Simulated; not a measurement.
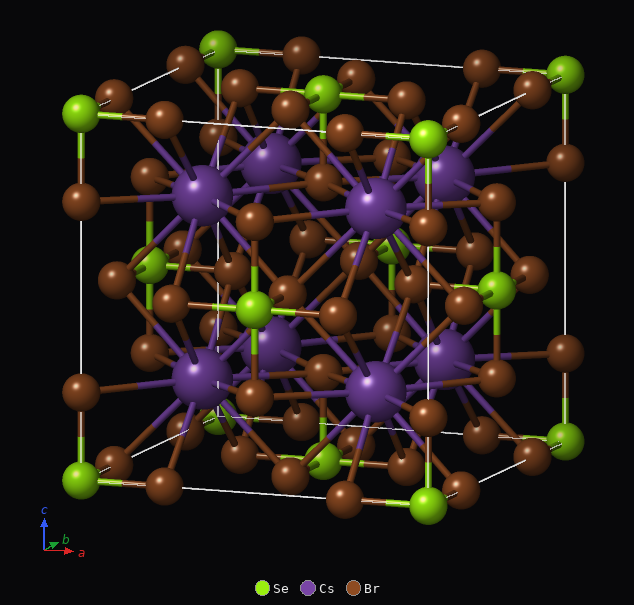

Ball-and-stick drawing of the structure, looking slightly off an axis. The parallelepiped is the conventional unit cell. Cell: a = 10.38 Å, b = 10.38 Å, c = 10.38 Å, α = 90.00°, β = 90.00°, γ = 90.00°.

Origin: a generated cell, made by putting these elements into a known structure type (the compound may or may not exist in this form); unrelaxed. It was run through an electronic-structure code as a DFT input.

Question: What can be read from this drawing?

Answer: Formula: Cs2SeBr6. It belongs to space group Fm-3m (No. 225) and has a face-centred cubic lattice. The cell holds 36 atoms (8 Cs, 4 Se, 24 Br), Z = 4. Each Se atom is coordinated by six Br in an octahedral arrangement at about 2.5 Å. Around each Cs lie twelve Br in a cuboctahedral arrangement at about 3.7 Å. Each Br has four Cs and one Se in a distorted square pyramidal arrangement (about 3.7 Å to Cs, 2.5 Å to Se). With all bonds counted the structure is a three-dimensional framework. Leaving out the bonds to Cs, what remains is separate SeBr6 groups.

Calculation details: DFT, PAW plane waves, r2SCAN; plane-wave cutoff 500 eV, k-points about 0.21 Å⁻¹ apart, Gaussian smearing of 0.019 eV, no spin polarisation.

Question: Predict the gap.

Answer: A semiconductor at this level, with a gap of 2.25 eV on the k-mesh.

Question: What net charge does each kind of atom have (Bader)?

Answer: Cs +0.84 e; Se +0.93 e; Br -0.43 e.

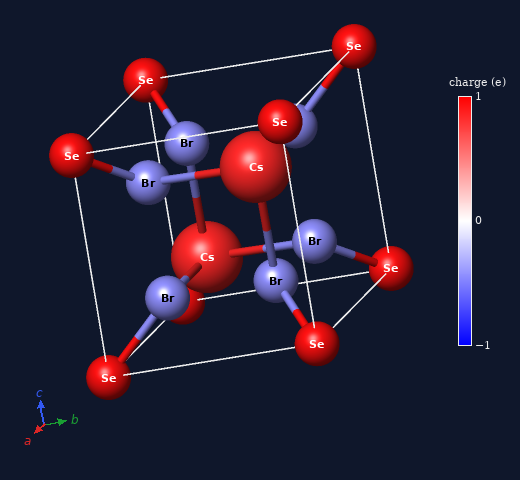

The atoms coloured by those charges. The run's cell of 9 atoms is drawn, so axes and origin can differ from the first picture.

Question: Can this geometry be taken as optimised?

Answer: No. The largest force is 0.91 eV/Å, on Br. The pressure is 4.7 GPa, so the cell would expand.

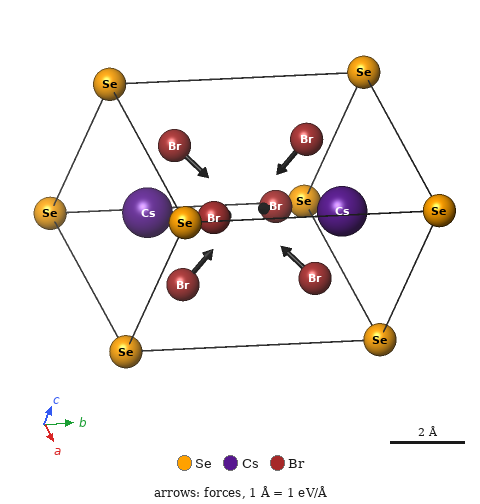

The forces as arrows. The run's cell of 9 atoms is drawn, so axes and origin can differ from the first picture.

Timing: the run behind this (9 atoms in its input) took 87 s on one thread (processor not recorded). Command: `dft run input.yaml --threads 1 --pin off --max-ram 2560MiB --backend cpu --events-out ev --progress --plain --runs-dir out`. The program was a development build.
